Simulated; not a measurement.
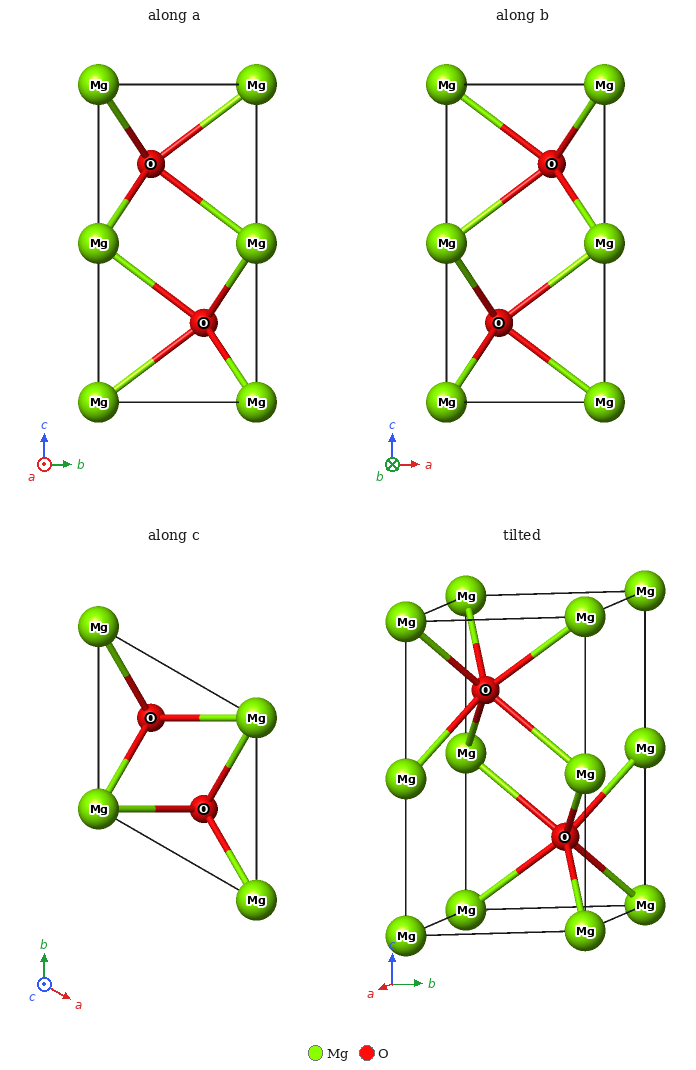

We look at a ball-and-stick model of the crystal along the a axis, along the b axis, along the c axis and slightly off an axis. The conventional unit cell is outlined; an atom on or near a face, edge or corner is repeated at each equivalent position.

Lattice parameters: a = 2.9231 Å, b = 2.9231 Å, c = 5.0921 Å, α = 90.000°, β = 90.000°, γ = 120.000°.

### Convert the drawing into a CIF with its space group and independent sites.

```cif
data_structure
_symmetry_space_group_name_H-M 'P 63/m m c'
_symmetry_Int_Tables_number 194
_cell_length_a 2.9231
_cell_length_b 2.9231
_cell_length_c 5.0921
_cell_angle_alpha 90.000
_cell_angle_beta 90.000
_cell_angle_gamma 120.000
_cell_volume 37.68
loop_
_atom_site_label
_atom_site_type_symbol
_atom_site_symmetry_multiplicity
_atom_site_Wyckoff_symbol
_atom_site_fract_x
_atom_site_fract_y
_atom_site_fract_z
_atom_site_occupancy
Mg1 Mg 2 a 0.0000 0.0000 0.0000 1
O1 O 2 c 0.3333 0.6667 0.2500 1
```

The cell started as a structure type filled with these elements by a generator (whether the compound takes this form wasn't checked). Earlier steps of the study may have refined or changed the cell and positions. It went into a calculation with the program.

The run behind this (4 atoms in its input) needed 25 s of wall time on 2 threads of Intel Xeon Platinum 8488C (Sapphire Rapids). The command was `dft run input.yaml --threads 2 --pin off --max-ram 2211MiB --backend cpu --events-out ev --progress --plain --runs-dir out`. The host was shared, and the program was a development build.
